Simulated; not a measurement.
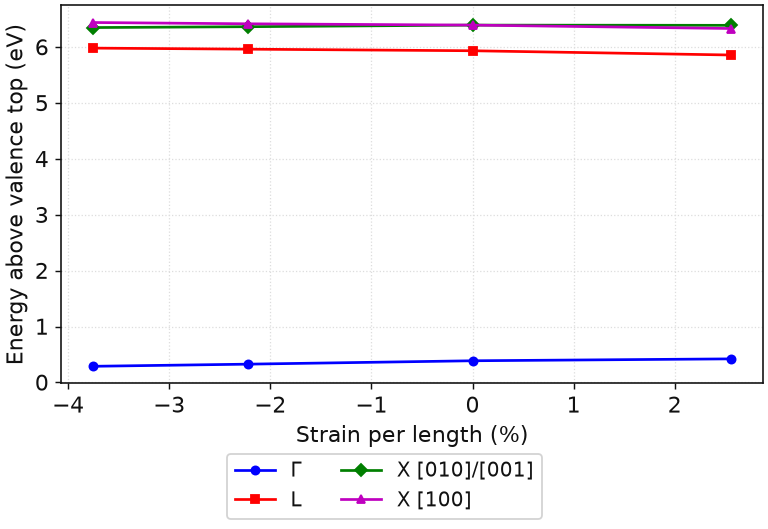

Lowest conduction level at each named k point, counted from the valence-band top at Γ.

System: zincblende CuF, space group F-43m, 2 atoms in the primitive cell, relaxed with r2SCAN; unstrained, cubic a = 4.780 Å. The cell is strained along x with the other two lengths held; symmetry fixes the atoms. Points keep the names of the unstrained cell; those that the strain makes unlike carry their directions on the cubic axes x, y, z. HSE06, built-in PAW set, no spin polarisation, no spin-orbit coupling, 6×6×6 k mesh, 420 eV cutoff, Fermi-Dirac smearing of 0.02 eV.

Question: How does the strain split the X points of the conduction band?

Answer: Unstrained, the X points are equivalent. At −3.75 % the lowest conduction level is 6.35 eV at X [010]/[001] and 6.44 eV at X [100] above the valence top, a splitting of 0.09 eV, or 24 meV for each 1 % of strain on average.

Question: Which of these conduction levels is lowest, and does that change?

Answer: The lowest is the one at Γ, over the whole range, so among these points the gap stays direct.

The values:
```csv
strain,Γ (eV),L (eV),X [010]/[001] (eV),X [100] (eV)
−3.75 %,0.29,5.98,6.35,6.44
−2.22 %,0.33,5.96,6.36,6.42
0 %,0.39,5.93,6.39,6.39
+2.56 %,0.42,5.86,6.39,6.33
```

The strain splits the threefold valence top at Γ, and levels count from its highest part. The k mesh is thin for exact exchange. The PAW data sets were made with another functional. The cell was built by a generator and needn't be a form met in nature.

Time and hardware: 4 timed runs behind this (HSE06 single point; inputs of 2 atoms) took 12 s to 2.8 min of wall time each, on 2 to 4 threads (processor not recorded). Launch command of the longest: `dft run input.yaml --threads 2 --pin off --max-ram 2211MiB --backend cpu --events-out ev --progress --plain --runs-dir out`. The program was a development build.
